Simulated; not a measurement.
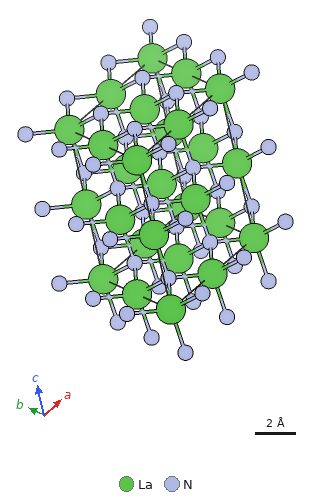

Starting frame of a dynamics run of a 16-atom cell of LaN (built on the zincblende type). The picture is a ball-and-stick view of the reduced simulation cell, seen slightly off an axis. Bonds to atoms that aren't drawn are left out. Lengths and directions refer to the drawn axes.

Level of theory: DFT, PBEsol, plane waves, PAW.

The input:
```yaml
crystal:
  lattice:
    - [0.0, 5.6047689224, 5.6047689224]
    - [5.6047689224, 0.0, 5.6047689224]
    - [5.6047689224, 5.6047689224, 0.0]
  atoms:
    - { symbol: La, position: [0.0, 0.0, 0.0] }
    - { symbol: "N", position: [0.125, 0.125, 0.125] }
    - { symbol: La, position: [0.0, 0.0, 0.5] }
    - { symbol: "N", position: [0.125, 0.125, 0.625] }
    - { symbol: La, position: [0.0, 0.5, 0.0] }
    - { symbol: "N", position: [0.125, 0.625, 0.125] }
    - { symbol: La, position: [0.0, 0.5, 0.5] }
    - { symbol: "N", position: [0.125, 0.625, 0.625] }
    - { symbol: La, position: [0.5, 0.0, 0.0] }
    - { symbol: "N", position: [0.625, 0.125, 0.125] }
    - { symbol: La, position: [0.5, 0.0, 0.5] }
    - { symbol: "N", position: [0.625, 0.125, 0.625] }
    - { symbol: La, position: [0.5, 0.5, 0.0] }
    - { symbol: "N", position: [0.625, 0.625, 0.125] }
    - { symbol: La, position: [0.5, 0.5, 0.5] }
    - { symbol: "N", position: [0.625, 0.625, 0.625] }
kpoints:
  mp_grid: { grid: [2, 2, 2] }
hamiltonian:
  xc: pbesol
scf:
  occupations: { method: fermi_dirac, width: 0.026 }
md:
  ensemble: nve
  temperature: 300
  timestep: 2.0
  n_steps: 30
  initial_velocities: maxwell_boltzmann
  seed: 8795
```

Command:
```bash
dft run input.yaml --threads 4 --pin off --max-ram 3686MiB --backend cpu --events-out ev --progress --plain --runs-dir out
```

### What does the trajectory do?

Over the second half the temperature averages 136 K (spread ±8 K). The first frame carries almost no forces, so kinetic energy first flows into potential energy: the temperature drops from 300 to 129 K within 28 fs, and without a thermostat its mean stays below the start. The potential energy in the second half lies on average 19.9 meV per atom above the first frame. In the second half of the run the atoms are, in the root-mean-square, this far from where they began (common drift taken out): N 0.11 Å, La 0.08 Å. The run lasts only 60 fs, too short to tell vibration from diffusion. The total energy stays between 0 and 0.081 meV per atom of its start. A straight-line fit has a slope that amounts to +0.019 meV per atom over 60 fs (under 0.1 % of the mean kinetic energy), and the ripple about it is 0.3 % of the kinetic energy's fluctuation. With a drift under 2 % and a ripple under 7 %, the integration is accurate.

Along the run (each row but the first and the last is the mean over the interval that it begins):

```csv
time (fs),potential energy (meV/atom),T (K)
0.0,0.0,300
10.0,13.0,193
20.0,20.2,134
30.0,20.5,131
40.0,20.5,131
50.0,19.0,144
60.0,17.7,154
```

The paths of the atoms, magnified 3 times:

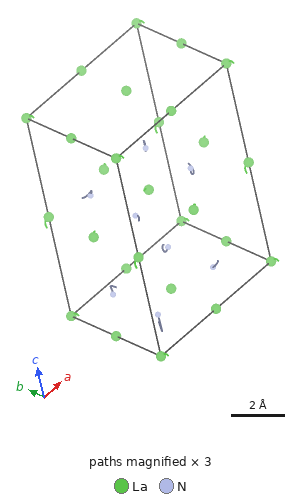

The run took 2.5 min on 4 threads of Arm Neoverse N1, on a shared host, peak memory 1.2 GiB.
